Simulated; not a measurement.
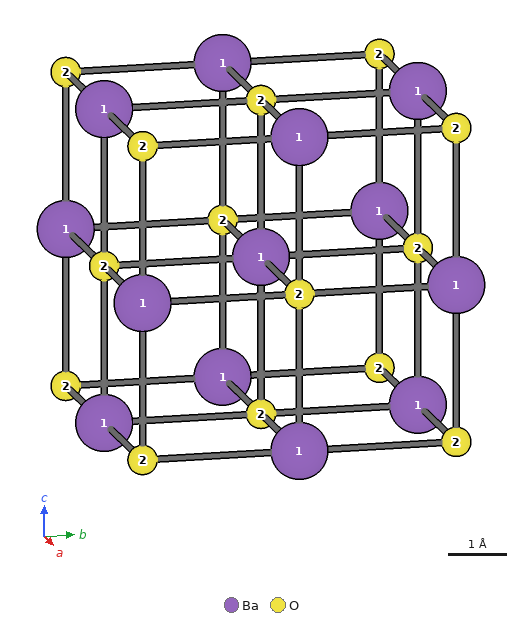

**Figure 1.** The structure (ball-and-stick view of the cell 4 times as large as that of the calculation, set on its symmetry axes, seen slightly off an axis; atoms are numbered from 1 in the order of the input). An atom can appear more than once, as a periodic image. Near neighbours in the periodic cell (some may lie outside the picture): Ba has 6 O at 2.79 Å; O has 6 Ba at 2.79 Å.

**Single-point calculation, with input and output: BaO**

System: BaO (2 atoms in the cell).
Method: DFT, PBE, plane waves, PAW, no spin polarisation.

The structure was built on a prototype by a generator; it need not be a known phase. The run did not end well. Figures and captions count atoms from 1; the log counts them from 0 in places.

**Output**
```
Engine: dft, aarch64-unknown-linux-gnu
Pseudopotentials: kind: paw
Pseudopotential: Ba, paw, valence charge 10, recommended cutoff 420 eV (normal), Ba.paw
Pseudopotential: O, paw, valence charge 6, recommended cutoff 420 eV (normal), O.paw
Functional definition: PBE
  parameter kappa = 0.804
  parameter beta = 0.06672455060314922
  exchange = pbe_x(kappa = kappa, mu = beta*pi^2/3)
  correlation = pbe_c(beta = beta)
Crystal: 2 atoms, lattice volume = 43.287 Å³
Basis set: ecut = 420 eV, 869 PW (Γ), exchange–correlation on 54×54×54 points (8 copies of the dense FFT grid, shifted against one another)
Bands: 12, of which v1, the nominal top of the filled ones, is band 8 counted from 1 (7 counted from 0)
Symmetry: 48 space group operations
Space group: Fm-3m (ITA 225), of the structure as read, at distance tolerance 3.5e-5 Å
k-points: 47 of 1000
Non-local potential: Ba, projectors of the file, l = 0: 3, l = 1: 2, l = 2: 2, l = 3: 2
Non-local potential: O, projectors of the file, l = 0: 2, l = 1: 2, l = 2: 1
PAW form: soft (Blöchl's): semilocal exchange-correlation on the pseudo side does not see the compensation charge
PAW one-centre angular grid: Ba, 194 points (default); XC on 64 Gauss nodes
PAW one-centre angular grid: O, 110 points (default); XC on 64 Gauss nodes
Initial density: superposition of atomic densities (neutral atoms: chi_scale 0, normalization atom), corrected by the library's trained network
Initial wavefunctions: pseudopotential atomic-orbital guess
Functional: x = pbe(κ = 0.804, μ = 0.2195149727645171), c = pbe(β = 0.06672455060314922)
SCF iter   1: F=—  HF=-6519.545800 eV  |F-HF|=—  |Δ(HF+E_count)|=         —  Δρ=8.66e-4  dr2=3.31e-4  ethr=1.77e-3  ⟨swp⟩=1.0  Hψ=5254  notcnv=0
preconditioner: auto → none  [insulator: Δε(μ)=2.084 eV  Ē_g=13.210 eV  σ=0.050 eV  W_gap=1.00  n_scr=14 (ndim 8)  ℏωp=21.1 eV  f_vac=0.000  D(μ)=0.00/eV (n_scr^D=0)  ε∞_Penn≈3.6]
SCF iter   2: F=—  HF=-6519.546149 eV  |F-HF|=—  |Δ(HF+E_count)|=   3.49e-4  Δρ=3.15e-4  dr2=3.58e-5  ethr=2.07e-6  ⟨swp⟩=1.2  Hψ=1700  notcnv=0
Error: did not converge after 2 iterations: dr2 = 3.58e-5 (threshold 1.00e-7), under the density mixer `msr1`, which `scf.mixing.algorithm: auto` chose by the deck's other keys (type `scf.mixing.algorithm: msr1` to keep it); raise `scf.max_iter`, which need not help a stalled SCF, or adjust the mixing (`scf.mixing`) or, under a smearing, its width (`scf.occupations.width`, in either direction: another width is another result); this SCF holds its density and magnetisation to the symmetry operations that it keeps, and cannot end on a state that breaks one of them: if the state sought breaks one, re-run with `crystal.symmetry.detect: false`, without `crystal.symmetry.time_reversal: true`, on a non-collinear deck whose state breaks time reversal, with `crystal.symmetry.time_reversal: false` beside it (there exact exchange or a DFT+U term alone can polarise the run; a magnetic state wants starting moments), where the deck allows it (that run may end on another state, and need not converge either); this run sums exchange and correlation on more points than the dense box has (`basis.xc_grid`), where a deck that converges on the dense box may not converge: try another level (where the key is left out runs that use forces, runs that use the stress, dielectric runs by a finite field, finite-displacement phonons, runs of phonons.displacement_patterns under a GGA or a meta-GGA, phonons by method: dfpt, dielectric runs by the response, runs on support functions, runs on PAW files under a meta-GGA or a hybrid on one, runs at kind: all_electron or under a hybrid on a GGA, runs under a text's formulas of a gradient, and runs on PAW files that evaluate rPW86 or Becke's exchange or LYP's correlation can take a finer level, which can go by the root key accuracy; a number is taken as typed), or, where it is served, `1`, the dense box, on which forces and the stress change with where the atoms sit on the grid; a lower level also moves a field's Born charges, by the response (dielectric, § Limitations, in the input reference) or by a finite field; under a meta-GGA, try another mixer (`scf.mixing.algorithm: anderson` or `broyden`); mind that the stability of the state on which such a run converges can go unchecked at the default of `scf.lower_state_search`; see `basis.xc_grid`, Limitations — the other mixer that `auto` picks from is left to try (`scf.mixing.algorithm: broyden`); it can need more iterations, either can converge an SCF that the other leaves open, and the two can end on different states; the input reference at `scf.mixing.algorithm` says more, and from which start to try it
```

This output came from the following input.

**Input file**
```yaml
crystal:
  lattice:
    - [0.0, 2.7868222438, 2.7868222438]
    - [2.7868222438, 0.0, 2.7868222438]
    - [2.7868222438, 2.7868222438, 0.0]
  atoms:
    - { symbol: Ba, position: [0.5, 0.5, 0.5] }
    - { symbol: O, position: [0.0, 0.0, 0.0] }
basis:
  ecutwfc: 420
  ecutrho_ratio: 4
kpoints:
  mp_grid: { grid: [10, 10, 10] }
hamiltonian:
  xc: pbe
scf:
  occupations: { method: gaussian, width: 0.05 }
  max_iter: 2
output:
  forces: true
  stress: true
```

Launch command:
```bash
dft run input.yaml --threads 4 --pin off --max-ram 7168MiB --backend cpu --events-out ev --progress --plain --runs-dir out
```

**Outcome**

- outcome: not converged
- space group (tolerance 0.01 Å): Fm-3m (225)
- hardware: 4 threads of Arm Neoverse V2, 24 GiB of memory available, shared host
- peak memory: 0.25 GiB

**Diagnosis**

The input was spoiled on purpose: too few SCF iterations. The cap is below what the field needs. The run did not converge: “did not converge after 2 iterations: dr2 = 3.58e-5 (threshold 1.00e-7), under the density mixer `msr1`, which `scf.mixing.algorithm: auto` chose by the deck's other keys (type `scf.mixing.algorithm: msr1` to keep it) …” Its last values are not results.

The run behind this (2 atoms in its input, 2 SCF iterations) lasted 0.28 s of wall time on 4 threads of Arm Neoverse V2. The machine was shared, and the program was a development build.
